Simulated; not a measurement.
**HfSiO$_{4}$: band-structure calculation**

The run: band-structure calculation of HfSiO$_{4}$ (I-4m2, 6 atoms in the cell). Method and program: DFT, PBE, plane waves, PAW, no spin polarisation.

The structure was built on a prototype by a generator; it need not be a known phase. The geometry comes from this level: r2SCAN. Figures and captions count atoms from 1; the log counts them from 0 in places.

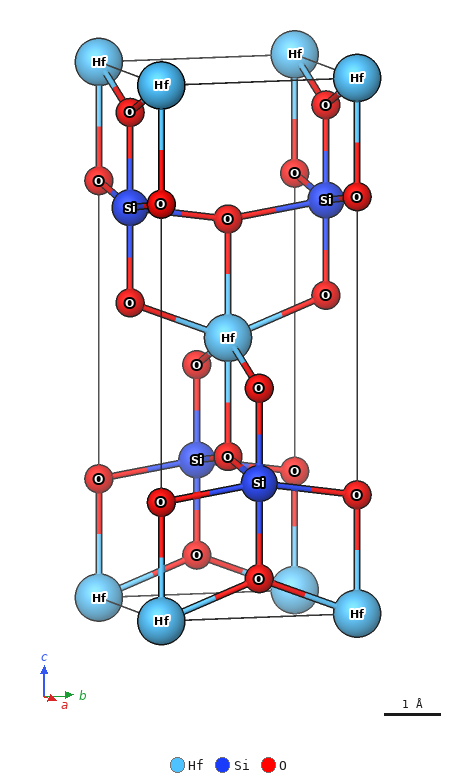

Figure 1. The structure as given in the input (ball-and-stick view of the cell 2 times as large as that of the calculation, set on its symmetry axes, seen slightly off an axis). An atom can appear more than once, as a periodic image.

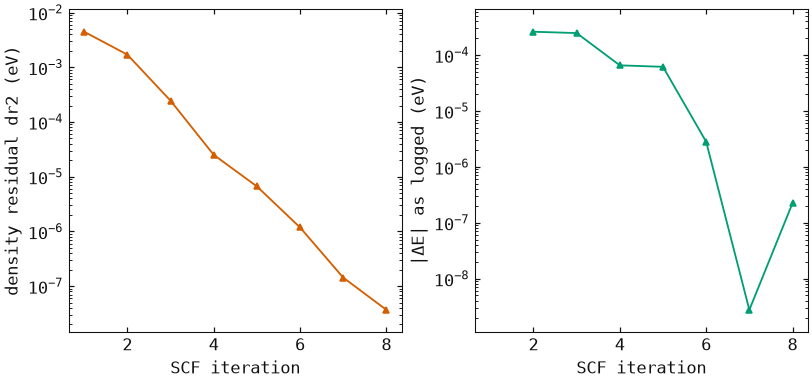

Figure 2. Convergence of the self-consistent field: density residual dr2 and size of the energy change against the SCF iteration. The residual falls at every step.

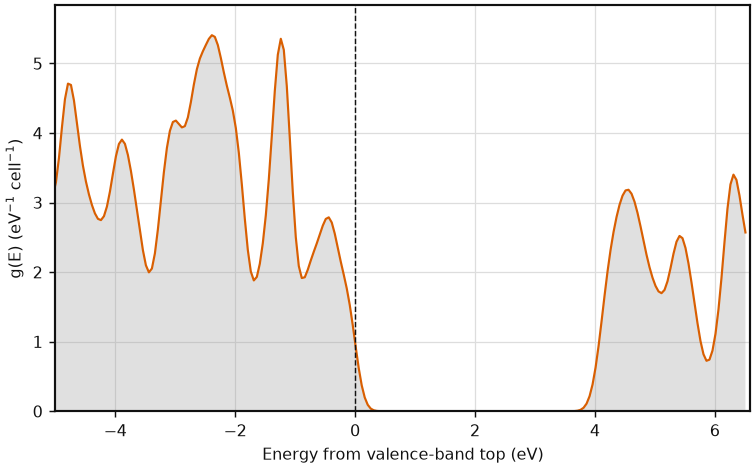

Figure 3. Density of states (the curve is built from the levels of the k mesh with Gaussians 0.3 eV wide, which also blur the band edges), with energies from the valence-band top. There is a gap of 4.00 eV on the k-point mesh. Small ripples come from the finite k-point mesh.

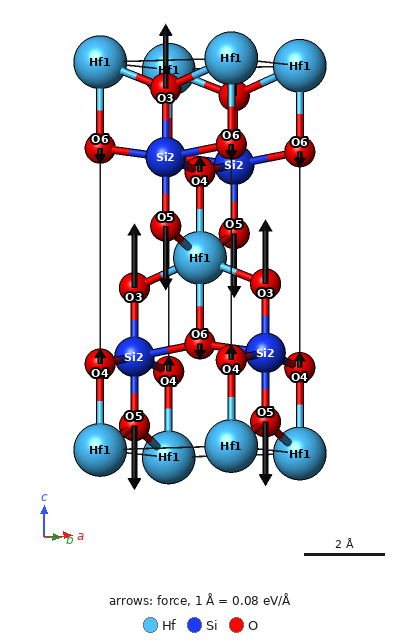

Figure 4. Forces on the atoms as black arrows (ball-and-stick view of the cell 2 times as large as that of the calculation, set on its symmetry axes, seen at an oblique angle; atoms are numbered from 1 in the order of the input). The largest act on O3, O5 (0.13 eV/Å). The geometry is not a stationary point of this energy.

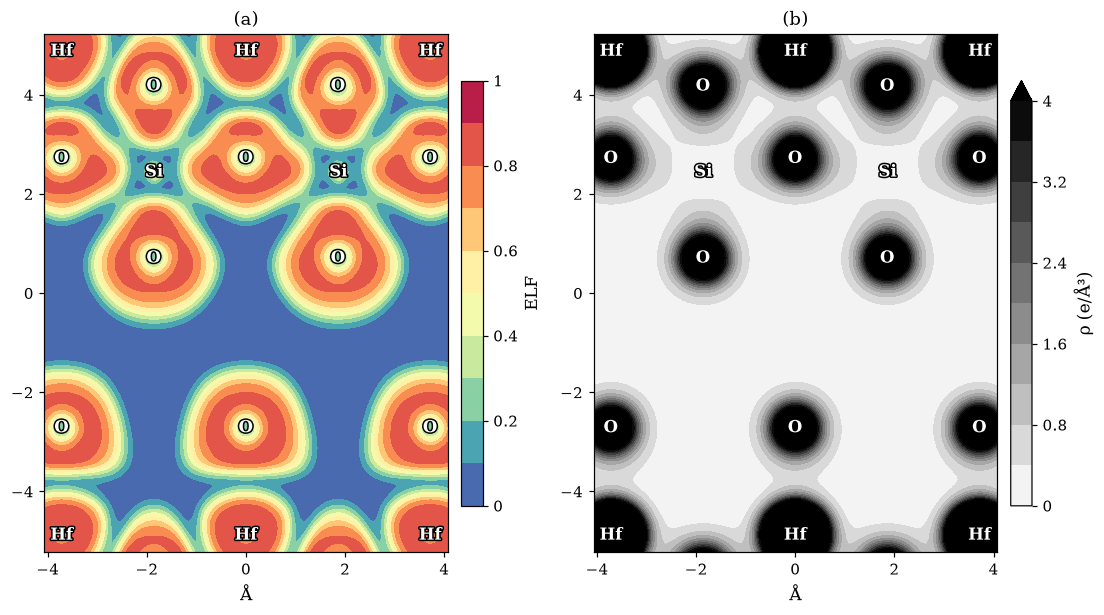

Figure 5. (a) electron localisation function; (b) valence electron density on the (010) plane of the conventional cell. Hf–O (1.99 Å): ρ at the midpoint is about 0.99 e/Å³; the ELF peaks at about 0.85 in the valence shell of O, 0.6 Å from its nucleus, and drops to about 0.20 between the two atoms. Hf–O (2.16 Å): the density is about 0.64 e/Å³ at the midpoint; the ELF peaks at about 0.85 in the valence shell of O, 0.6 Å from its nucleus, and drops to about 0.15 between the two atoms. Away from the nuclei the density in this plane falls to 0.02 e/Å³ at its lowest. The strong features right at Hf lie inside the PAW spheres (semicore, d or f shells) and say nothing about bonding. The plotted fields are those of the smooth pseudo-waves, so they aren't physical inside the PAW spheres.

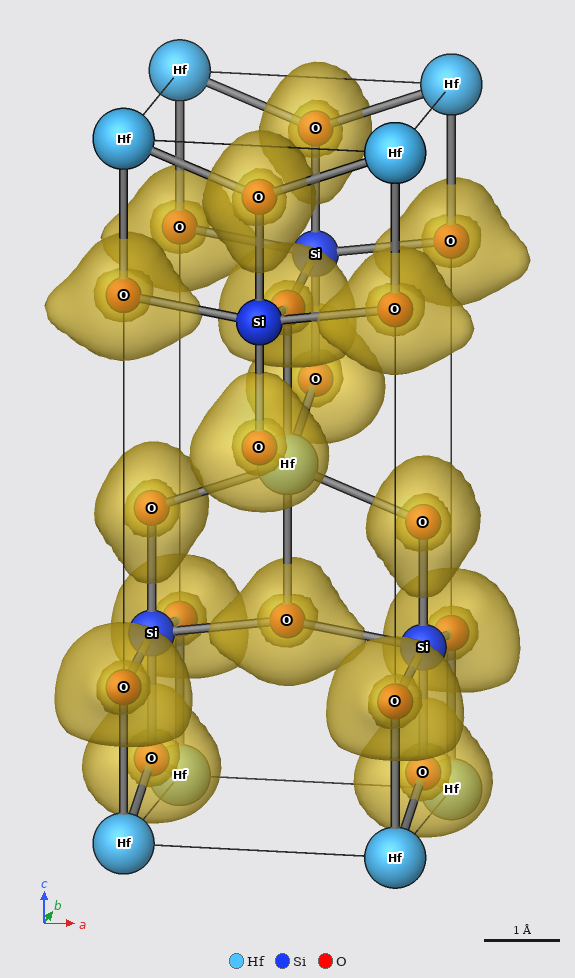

Figure 6. Isosurface of the ELF at 0.7 (yellow), seen slightly off an axis. Core shells and regions of very low density are left out. Sticks mark near contacts. The outline is the cell set on symmetry axes. Along the contacts the grid gives the following. Hf–O (1.99 Å): the ELF peaks at about 0.85 in the valence shell of O, 0.6 Å from its nucleus, and drops to about 0.20 between the two atoms.

The input that produced these results follows, with the program's output.

### Input file
```yaml
crystal:
  lattice:
    - [-1.8587807214, 1.8587807214, 4.8804778907]
    - [1.8587807214, -1.8587807214, 4.8804778907]
    - [1.8587807214, 1.8587807214, -4.8804778907]
  atoms:
    - { symbol: Hf, position: [0.0, 0.0, 0.0] }
    - { symbol: Si, position: [0.75, 0.25, 0.5] }
    - { symbol: O, position: [0.9277387009, 0.4277387009, 0.5] }
    - { symbol: O, position: [0.2217177475, 0.2217177475, 0.0] }
    - { symbol: O, position: [0.5722612991, 0.0722612991, 0.5] }
    - { symbol: O, position: [0.7782822525, 0.7782822525, 0.0] }
kpoints:
  mp_grid: { grid: [10, 10, 10] }
  band_path:
    path:
      - [[0.0, 0.0, 0.0], [8.77702297658e-18, -8.77702297658e-18, 0.5], [0.25, 0.25, 0.25], [-6.149196781017e-18, 0.5, 6.149196781017e-18], [0.0, 0.0, 0.0], [0.5, 0.5, -0.5], [0.2862636595039, 0.7137363404961, -0.2862636595039]]
      - [[-0.2862636595039, 0.2862636595039, 0.2862636595039], [0.0, 0.0, 0.0]]
      - [[8.77702297658e-18, -8.77702297658e-18, 0.5], [-0.07252731900773, 0.07252731900773, 0.5]]
      - [[0.5, 0.5, -0.07252731900773], [0.5, 0.5, -0.5]]
    npoints: 10
hamiltonian:
  xc: pbe
scf:
  occupations: { method: fermi_dirac, width: 0.02 }
  n_extra_bands: 5
output:
  forces: true
  stress: true
  eigenvalues: true
  write_density: true
  write_potential: true
  elf: true
  volumetric_format: npy
```

Launched with:
```bash
dft run input.yaml --threads 4 --pin off --max-ram 6451MiB --backend cpu --events-out ev --progress --plain --runs-dir out
```

### Log
```
scf.n_extra_bands = 5 over 27 filled bands (N_el = 54.0): the run solves 32 bands
Engine: dft, x86_64-unknown-linux-gnu
Pseudopotentials: kind: paw
Pseudopotential: Hf, paw, valence charge 26, recommended cutoff 420 eV (normal), Hf.paw
Pseudopotential: Si, paw, valence charge 4, recommended cutoff 420 eV (normal), Si.paw
Pseudopotential: O, paw, valence charge 6, recommended cutoff 420 eV (normal), O.paw
Functional definition: PBE
  parameter kappa = 0.804
  parameter beta = 0.06672455060314922
  exchange = pbe_x(kappa = kappa, mu = beta*pi^2/3)
  correlation = pbe_c(beta = beta)
Crystal: 6 atoms, lattice volume = 67.449 Å³
Basis set: ecut = 420 eV, 1333 PW (Γ), exchange–correlation on 80×80×80 points (8 copies of the dense FFT grid, shifted against one another)
Bands: 32, of which v1, the nominal top of the filled ones, is band 27 counted from 1 (26 counted from 0)
Symmetry: 8 space group operations
Space group: I-4m2 (ITA 119), of the structure as read, at distance tolerance 4.1e-5 Å
k-points: 102 of 1000 (time reversal used)
Non-local potential: Hf, projectors of the file, l = 0: 3, l = 1: 2, l = 2: 2, l = 3: 3
Non-local potential: Si, projectors of the file, l = 0: 2, l = 1: 2, l = 2: 2
Non-local potential: O, projectors of the file, l = 0: 2, l = 1: 2, l = 2: 1
PAW form: soft (Blöchl's): semilocal exchange-correlation on the pseudo side does not see the compensation charge
PAW one-centre angular grid: Hf, 590 points (default); XC on 64 Gauss nodes
PAW one-centre angular grid: Si, 110 points (default); XC on 64 Gauss nodes
PAW one-centre angular grid: O, 110 points (default); XC on 64 Gauss nodes
Initial density: superposition of atomic densities (neutral atoms: chi_scale 0, normalization atom), corrected by the library's trained network
Initial wavefunctions: pseudopotential atomic-orbital guess
Functional: x = pbe(κ = 0.804, μ = 0.2195149727645171), c = pbe(β = 0.06672455060314922)
SCF iter   1: F=—  HF=-18634.128942 eV  |F-HF|=—  |Δ(HF+E_count)|=         —  Δρ=3.58e-3  dr2=4.46e-3  ethr=1.77e-3  ⟨swp⟩=7.0  Hψ=14355  notcnv=0
preconditioner: auto → Resta (q_TF=auto, 2.629 Å⁻¹)  ε∞=4.7  [insulator: Δε(μ)=4.016 eV  Ē_g=17.017 eV  σ=0.020 eV  W_gap=1.00  n_scr=24 (ndim 8)  ℏωp=32.6 eV  f_vac=0.119  D(μ)=0.00/eV (n_scr^D=0)  ε∞_Penn≈4.7]
SCF iter   2: F=—  HF=-18634.129205 eV  |F-HF|=—  |Δ(HF+E_count)|=   2.62e-4  Δρ=1.96e-3  dr2=1.70e-3  ethr=8.26e-6  ⟨swp⟩=2.1  Hψ=6822  notcnv=0  defer=102
SCF iter   3: F=—  HF=-18634.129453 eV  |F-HF|=—  |Δ(HF+E_count)|=   2.48e-4  Δρ=6.19e-4  dr2=2.45e-4  ethr=3.16e-6  ⟨swp⟩=2.3  Hψ=5843  notcnv=0  defer=102
SCF iter   4: F=—  HF=-18634.129388 eV  |F-HF|=—  |Δ(HF+E_count)|=   6.56e-5  Δρ=2.17e-4  dr2=2.51e-5  ethr=4.53e-7  ⟨swp⟩=2.0  Hψ=5251  notcnv=0  defer=102
SCF iter   5: F=—  HF=-18634.129449 eV  |F-HF|=—  |Δ(HF+E_count)|=   6.17e-5  Δρ=9.79e-5  dr2=6.65e-6  ethr=4.65e-8  ⟨swp⟩=2.0  Hψ=5188  notcnv=0  defer=102
SCF iter   6: F=—  HF=-18634.129452 eV  |F-HF|=—  |Δ(HF+E_count)|=   2.81e-6  Δρ=4.38e-5  dr2=1.18e-6  ethr=1.23e-8  ⟨swp⟩=2.0  Hψ=5442  notcnv=0  defer=102
SCF iter   7: F=—  HF=-18634.129452 eV  |F-HF|=—  |Δ(HF+E_count)|=   2.75e-9  Δρ=1.72e-5  dr2=1.43e-7  ethr=2.19e-9  ⟨swp⟩=2.0  Hψ=5917  notcnv=0  defer=102
SCF iter   8: F=-18634.129452 eV  HF=-18634.129452 eV  |F-HF|=1.78e-8  |Δ(HF+E_count)|=   2.24e-7  Δρ=8.55e-6  dr2=3.68e-8  ethr=1.85e-10  ⟨swp⟩=13.3  Hψ=24081  notcnv=0
SCF 1 converged in 8 iterations: F = -18634.129452 eV  dr2 = 3.68e-8
  greatest PAW one-centre occupation: 0.999 electrons in one spin orbital (limit 2), on the Hf atom at site 0 (counted from 0), in its partial waves of l = 0
NSCF: frozen V_eff on 94 k-points
SCF converged after 8 iterations
Free energy (F): -18634.129452 eV
Harris-Foulkes:  -18634.129452 eV  (|F-HF|=1.78e-8)
Internal energy: -18634.129452 eV  (E = F + TS)
E sigma→0 (E₀):  -18634.129452 eV
Fermi energy:    12.308010 eV
--- Per-component energies (eV) ---
  E_band       = -126.818659
  E_kinetic    = 1179.659056
  E_local      = -8272.802924  (includes V_loc(G=0)·N_el)
  E_nonlocal   = -1028.509488
  E_hartree    = 3707.706489
  E_xc         = -653.420430
  E_vxc        = -693.992459  (∫ρ·V_xc dr)
  E_paw        = -8075.803362  (= ΣΔE_a)
  E_vpaw       = 1273.414791  (= ΣTr[D̂ρ^β])
  E_aug_tail   = 0.010097  (compensation charges beyond the density's cutoff)
  E_ewald      = -5490.968890
  E_smearing   = -0.000000  (= −TS)
  E_closure    = -0.000000  (closes the sum)
  Σ components = -18634.129452   (vs F -18634.129452, Δ=0.00e0)
--- Forces (eV/Å), atoms counted from 1 ---
  atom   1  Hf     0.00000000     0.00000000    -0.00000000
  atom   2  Si    -0.00000000     0.00000000     0.00000000
  atom   3  O     -0.00000000     0.00000000     0.13003125
  atom   4  O      0.00000000     0.00000000     0.03141674
  atom   5  O      0.00000000     0.00000000    -0.13003125
  atom   6  O     -0.00000000     0.00000000    -0.03141674
  max |Σ_I F_I| component: 1.39e-17 eV/Å
--- Stress (GPa, compression-positive) ---
        5.719328       0.000000       0.000000
        0.000000       5.719328       0.000000
        0.000000       0.000000       6.858710
  P = ⅓ Tr σ = 6.0991 GPa (60.991 kbar)
--- Band table (eV; the first three rows and the last of 102) ---
  k-point 0: bands = ["-50.5439", "-19.4550", "-19.4550", "-19.4041", "-9.8625", "-8.5583", "-7.0872", "-5.8334", "-0.4173", "-0.4173", "-0.3472", "-0.3221", "-0.3221", "-0.3026", "-0.2772", "3.6666", "3.6666", "3.8342", "3.9569", "6.8982", "6.8982", "7.2258", "7.8496", "7.8496", "9.0014", "9.7380", "9.7380", "14.3351", "14.7419", "17.2474", "17.8399", "17.8399"]
  k-point 1: bands = ["-50.5432", "-19.4985", "-19.4877", "-19.3843", "-9.7383", "-8.4962", "-7.0398", "-5.9196", "-0.4180", "-0.4138", "-0.3484", "-0.3277", "-0.3262", "-0.3067", "-0.2825", "2.8816", "3.4713", "4.3861", "4.8156", "6.4869", "6.7855", "7.2787", "7.7108", "7.8545", "9.0699", "9.3669", "9.8070", "14.5904", "15.2186", "17.2776", "17.4459", "17.5487"]
  k-point 2: bands = ["-50.5414", "-19.5823", "-19.5705", "-19.3619", "-9.3945", "-8.3330", "-6.9354", "-6.1341", "-0.4208", "-0.4047", "-0.3521", "-0.3453", "-0.3365", "-0.3227", "-0.2959", "2.1679", "3.5558", "5.2276", "5.6589", "5.8653", "6.5680", "6.7791", "7.6601", "7.8751", "8.6204", "9.1621", "9.9825", "15.0960", "16.1962", "16.2432", "17.0065", "18.0826"]
  k-point 101: bands = ["-50.5439", "-19.4553", "-19.4553", "-19.4192", "-9.2356", "-9.0943", "-7.0246", "-6.0905", "-0.4157", "-0.4157", "-0.3473", "-0.3253", "-0.3253", "-0.3058", "-0.2806", "3.8161", "3.9243", "3.9243", "4.0648", "6.2658", "6.2658", "7.6110", "8.0334", "8.0334", "8.7288", "9.8840", "9.8840", "14.3868", "15.3054", "16.4563", "17.6069", "17.8072"]
```

### File v_z.tsv
```
# z_ang	v_es[eV]	v_tot[eV]
# format = dft-planar-average/11
# xc	pbe
# density_cutoff_ev	1680
# datasets	Hf=:simpson_from_first_knot:soft	Si=:simpson_from_first_knot:soft	O=:simpson_from_first_knot:soft
# lattice	-1.858780721	1.858780721	4.880477891
# lattice	1.858780721	-1.858780721	4.880477891
# lattice	1.858780721	1.858780721	-4.880477891
# sites	6
# site	72	0.000000000	0.000000000	0.000000000
# site	14	0.000000000	1.858780721	2.440238945
# site	8	0.000000000	1.858780721	4.175138545
# site	8	0.000000000	0.000000000	2.164177129
# site	8	-0.000000000	1.858780721	0.705339345
# site	8	0.000000000	0.000000000	7.596778652
0.000000	4.182425e0	-7.541813e0
0.138585	4.250085e0	-7.451970e0
0.277170	4.449876e0	-7.186521e0
0.415754	4.771151e0	-6.759127e0
0.554339	5.192351e0	-6.197037e0
0.692924	5.687429e0	-5.534551e0
0.831509	6.232972e0	-4.804909e0
0.970094	6.814672e0	-4.032886e0
1.108678	7.402999e0	-3.259344e0
1.247263	7.870610e0	-2.624798e0
1.385848	8.049922e0	-2.311284e0
1.524433	7.868577e0	-2.402955e0
1.663018	7.399852e0	-2.829752e0
1.801602	6.806173e0	-3.420781e0
1.940187	6.201453e0	-4.045467e0
2.078772	5.603047e0	-4.670199e0
2.217357	5.031220e0	-5.266028e0
2.355942	4.528282e0	-5.789725e0
2.494526	4.136547e0	-6.200071e0
2.633111	3.889489e0	-6.461543e0
2.771696	3.805216e0	-6.551431e0
2.910281	3.889489e0	-6.461543e0
3.048866	4.136547e0	-6.200071e0
3.187450	4.528282e0	-5.789725e0
3.326035	5.031220e0	-5.266028e0
3.464620	5.603047e0	-4.670199e0
3.603205	6.201453e0	-4.045467e0
3.741790	6.806173e0	-3.420781e0
3.880374	7.399852e0	-2.829752e0
4.018959	7.868577e0	-2.402955e0
4.157544	8.049922e0	-2.311284e0
4.296129	7.870610e0	-2.624798e0
4.434714	7.402999e0	-3.259344e0
4.573298	6.814672e0	-4.032886e0
4.711883	6.232972e0	-4.804909e0
4.850468	5.687429e0	-5.534551e0
4.989053	5.192351e0	-6.197037e0
5.127638	4.771151e0	-6.759127e0
5.266222	4.449876e0	-7.186521e0
5.404807	4.250085e0	-7.451970e0
```

### Key numbers

| quantity | value |
| --- | --- |
| outcome | converged |
| space group (tolerance 0.01 Å) | I-4m2 (119) |
| electrons treated | 54 |
| free energy | −18634.1295 eV |
| Fermi energy | 12.308 eV |
| gap on the k-point mesh | 4.00 eV |
| pressure | 6.10 GPa |
| largest force (length of the vector) | 0.130 eV/Å |
| hardware | 4 threads of AMD EPYC (Zen 3), 16 GiB of memory available, shared host |
| wall time | 8.3 s (CPU time 32 s) |
| peak memory | 0.59 GiB |

### Notes

Spin–orbit coupling is left out, which matters for Hf. The cell is under a pressure of 6.1 GPa at this level, so it is not at its volume of zero pressure.
